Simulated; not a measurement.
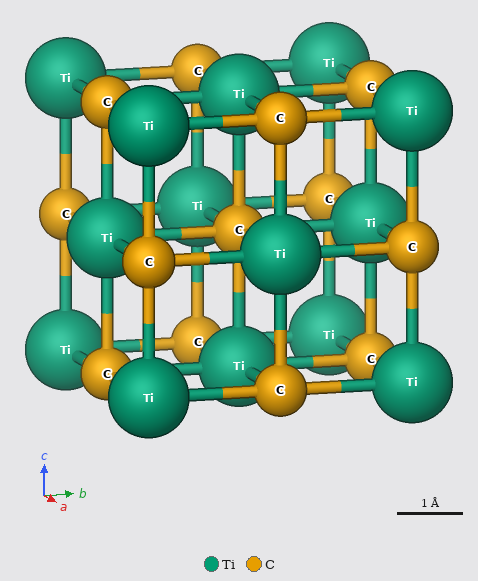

Phonons of crystalline TiC (a generated structure) at a fixed volume, space group Fm-3m (No. 225), at the zone centre. The picture is a ball-and-stick view of the conventional cell (4 times the calculation's cell), seen slightly off an axis. Lengths and directions refer to the drawn axes.

Theory: DFT PBEsol, scalar-relativistic, plane waves, PAW.

The input:
```yaml
crystal:
  lattice:
    - [0.0, 2.1452, 2.1452]
    - [2.1452, 0.0, 2.1452]
    - [2.1452, 2.1452, 0.0]
  atoms:
    - { symbol: Ti, position: [0.0, 0.0, 0.0] }
    - { symbol: C, position: [0.5, 0.5, 0.5] }
basis:
  ecutwfc: 420
kpoints:
  mp_grid: { grid: [12, 12, 12] }
hamiltonian:
  xc: pbesol
scf:
  occupations: { method: fermi_dirac, width: 0.15 }
output:
  eigenvalues: true
phonons:
  method: dfpt
  eigenvectors: true
```

Launched with:
```bash
dft run input.yaml --threads 4 --pin off --max-ram 12288MiB --backend cpu --events-out ev --progress --plain --runs-dir out
```

The frequencies depend somewhat on the k-mesh and the smearing.

### Which optical modes does it have, at what frequencies, and is it stable there?

The calculation's cell holds 2 atoms, so there are 3 optical modes, in 1 level. The optical modes span T₁u. No level is unstable.

| level | symmetry | frequency (cm⁻¹) | activity |
| --- | --- | --- | --- |
| 1 | T₁u | 543 | infrared-active |

In this calculation the crystal has no gap, so free carriers would screen its infrared response.

The modes drawn as arrows (one member of each degenerate set):

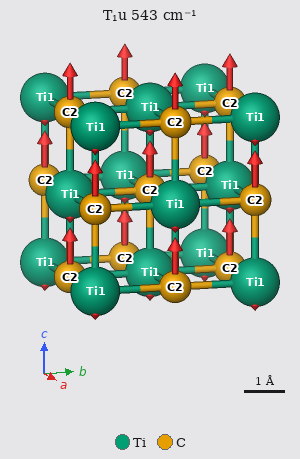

The PBEsol phonon run behind this took 3 s (wall time) on 4 threads of Arm Neoverse V2, with a peak memory of 0.42 GiB. The host was shared, and the program was a development build.
